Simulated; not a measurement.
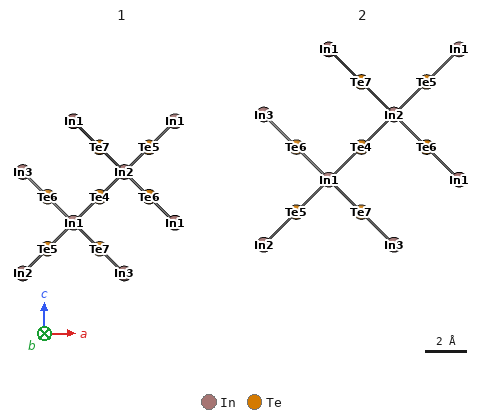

Two geometries of a crystal of In3Te4 (a generated structure, set up in F-43m) (coarse preliminary run), drawn at one scale. One is the start of a relaxation, the other its converged end. Style: ball-and-stick. Shown: the atoms within 5.8 Å of the atom that moves most (axes of the conventional cell (4 times the calculation's cell)), along the b axis. Lengths and directions refer to the drawn axes.

All numbers below come from an electronic-structure code, DFT PBE, scalar-relativistic, plane waves, PAW. Set-up: plane-wave cutoff 420 eV; k-point mesh 4 × 4 × 4; occupations gaussian; smearing width 0.1 eV; no spin polarisation; cell and atoms relaxed; force threshold 0.04 eV/Å; at most 70 steps.

**Which of the two is the end point?**

Structure 2 is the relaxed one. After 9 accepted moves (11 points after the start) the energy has fallen by 24.029 eV per cell of the calculation. Largest force component: 3.7 eV/Å at the start, 0.0025 eV/Å at the end. The pressure goes from 54.89 to 0.05 GPa. At 2 points the geometry stayed and the basis and grid were re-selected for the new cell (energy shift of 0.905 eV per cell of the calculation at most each time). The largest moves relative to the cell, 0.074 Å, are those of Te4, Te5, Te6 and Te7. Te4 goes along [−1 1 −1]. In stays in place. The volume changes by +111.3 %, with a = b = c 10.007 → 12.842 Å (+28.3 %). Among the contacts that change: Te4–Te5 3.448 → 4.546 Å, In2–Te4 2.112 → 2.784 Å, In1–Te4 2.222 → 2.777 Å. The space group stays F-43m (No. 216). The run took 92 s on 1 thread of Intel(R) Xeon(R) 6975P-C (Granite Rapids), on a shared host, peak memory 0.79 GiB.
